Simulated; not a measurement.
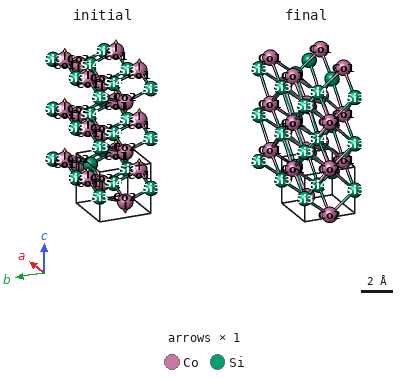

The structure of solid CoSi (a generated structure, set up in P4/nmm) (coarse preliminary run) before (left) and after (right) a relaxation, at one scale. The orange arrows give the displacements (the part carried along by the change of the cell is left out), at their true length.

The picture is a ball-and-stick view of the cell of the calculation, repeated 2 × 1 × 3 with one cell outlined, seen from a free direction.

Theory: DFT PBE, scalar-relativistic, plane waves, PAW.

The input:
```yaml
crystal:
  lattice:
    - [3.71521316, 0.0, 0.0]
    - [0.0, 3.71521316, 0.0]
    - [0.0, 0.0, 3.54272281]
  atoms:
    - { symbol: Co, position: [0.5, 0.0, 0.68386539], spin: 3.0 }
    - { symbol: Co, position: [0.0, 0.5, 0.31613461], spin: 3.0 }
    - { symbol: Si, position: [0.0, 0.0, 0.5] }
    - { symbol: Si, position: [0.5, 0.5, 0.5] }
basis:
  ecutwfc: 420
kpoints:
  mp_grid: { grid: [6, 6, 6] }
hamiltonian:
  xc: pbe
scf:
  occupations: { method: gaussian, width: 0.1 }
  lower_state_search: "off"
output:
  forces: true
  stress: true
  eigenvalues: true
  populations: true
magnetization:
  spin_polarized: true
relax:
  adjacent_minimum: "off"
  f_tol: 0.04
  max_steps: 70
  cell: { stress_tol: 0.4 }
```

Run as
```bash
dft run input.yaml --threads 1 --pin off --max-ram 2560MiB --backend cpu --events-out ev --progress --plain --runs-dir out
```

### Summarise the run.

Over 9 accepted moves (11 points after the start) the energy falls by 1848 meV per atom. The largest force component goes from 6.2 to 0.015 eV/Å. Pressure: 69.11 GPa at the start and 0.06 GPa at the end. The line search rejected the trial step at point 8 of the run, counted from 0. At 1 point the geometry stayed and the basis and grid were re-selected for the new cell (energy shift of 0.6 meV per atom at most each time). The largest moves relative to the cell, 0.85 Å, are those of Co1 and Co2. Co2 goes along −c. Si stays in place. The volume changes by −10.7 %, with a = b 3.715 → 3.643 Å (−1.9 %), c 3.543 → 3.290 Å (−7.1 %). Some distances before and after: Co1–Si3 3.437 → 2.588 Å, Co1–Si3 (another image) 1.969 → 2.329 Å. New near contacts form, among them: Co1–Si3 (3.44 → 2.59 Å), Co1–Si4 (3.44 → 2.59 Å), Co2–Si3 (3.44 → 2.59 Å), Co2–Si4 (3.44 → 2.59 Å). Bond angles that change, for instance: Si3–Co1–Si3 141.4° → 102.9°, Co1–Si3–Co1 141.4° → 102.9°, Co1–Si3–Co2 96.3° → 112.9°. The space group stays P4/nmm (No. 129). The program noted that the starting moments weren't kept. The run took 2.1 min on 1 thread of Arm Neoverse V1 (shared host), peak memory 0.38 GiB.
